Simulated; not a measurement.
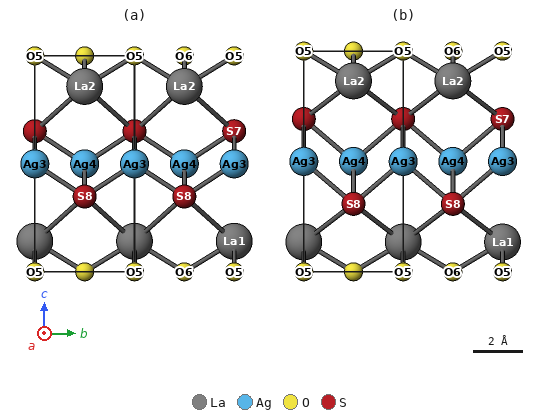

The structure of solid LaAgSO (a generated structure, set up in P4/nmm) (coarse preliminary run) before (left) and after (right) a relaxation, at one scale.

The picture is a ball-and-stick view of the cell of the calculation, repeated 1 × 2 × 1 with one cell outlined, seen along the a axis.

Method: DFT PBE, scalar-relativistic, plane waves, PAW. Settings: plane-wave cutoff 420 eV; k-point mesh 6 × 6 × 2; occupations gaussian; smearing width 0.1 eV; no spin polarisation; cell and atoms relaxed; force threshold 0.05 eV/Å; at most 80 steps.

Question: Summarise the run.

Answer: The largest moves relative to the cell, 0.37 Å, are those of S7 and S8. S7 goes along +c. By element the largest moves are S 0.37 Å, La 0.06 Å. Ag and O stay in place. Cell: a = b 4.104 → 4.091 Å (−0.3 %), c 8.890 → 9.089 Å (+2.2 %). Volume +1.6 %. Near-neighbour distances that change, for instance: La1–S7 4.359 → 4.026 Å, Ag3–S7 2.453 → 2.690 Å, La1–S8 3.438 → 3.291 Å, La1–O5 2.407 → 2.386 Å. Among the angles between lasting bonds that change: S7–Ag3–S7 113.5° → 99.0°, S7–Ag3–S8 107.5° → 114.9°. The space group stays P4/nmm (No. 129). Over 3 accepted moves (5 points after the start) the energy falls by 142 meV per atom. Largest force component: 3.2 eV/Å at the start, 0.027 eV/Å at the end. The pressure goes from 5.72 to 0.09 GPa. The line search rejected the trial step at point 3 of the run, counted from 0. At 1 point the geometry stayed and the basis and grid were re-selected for the new cell (energy shift of 0.4 meV per atom at most each time). Cost: 12 s on 8 threads of Arm Neoverse V1, on a shared host, peak memory 0.78 GiB.
